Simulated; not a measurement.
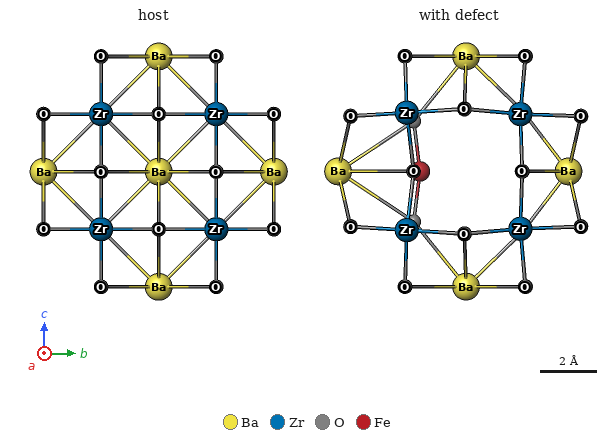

Left: perfect BaZrO$_{3}$. Right: the same region with one point defect, after relaxing the atoms in a supercell of 40 sites. Style: ball-and-stick. Shown: the atoms within 5.4 Å of one point, in a slice 5.0 Å thick across the line of sight, along the a axis.

Level of theory: DFT, PBEsol, PAW, plane waves. Settings: plane-wave cutoff 420 eV; k-point mesh 1 × 1 × 1; mesh shifted by (0.25, 0.25, 0.25); collinear spin. Fermi-Dirac smearing of 0.01 eV. A uniform background neutralises the charged cell. The axes drawn are those of the host's conventional cell.

> What kind of defect was made?

A barium atom is replaced by iron.

The charge state of the cell is +1.

> How does the lattice respond?

In the host the Ba atom has 12 O at 2.96 Å; the Fe atom ends with 4 O at 1.84 Å. Of the host's atoms, a barium atom moves furthest from its site, by 0.41 Å. The Fe atom itself moves about 1.62 Å from where it was put, the exact value depending on how a shift of the host is counted. The cell's net moment is 3.00 μB.

Limits of the set-up: the periodic images lie only 8.4 Å apart, so the values are limited by the cell's size; the cell is charged, on a uniform background, and energies carry no finite-size correction.

Timing: the PBEsol relaxation behind this (40 atoms in its input) needed 18 s on one NVIDIA GB200 GPU, with 8 threads of Arm Neoverse V2. The command was `dft run in.yaml --threads 8 --pin off --max-ram 118750MiB --runs-dir r --events-out ev --progress --plain --backend cuda --devices 0, --max-vram 170GiB`. The machine was shared, and the program was a development build.
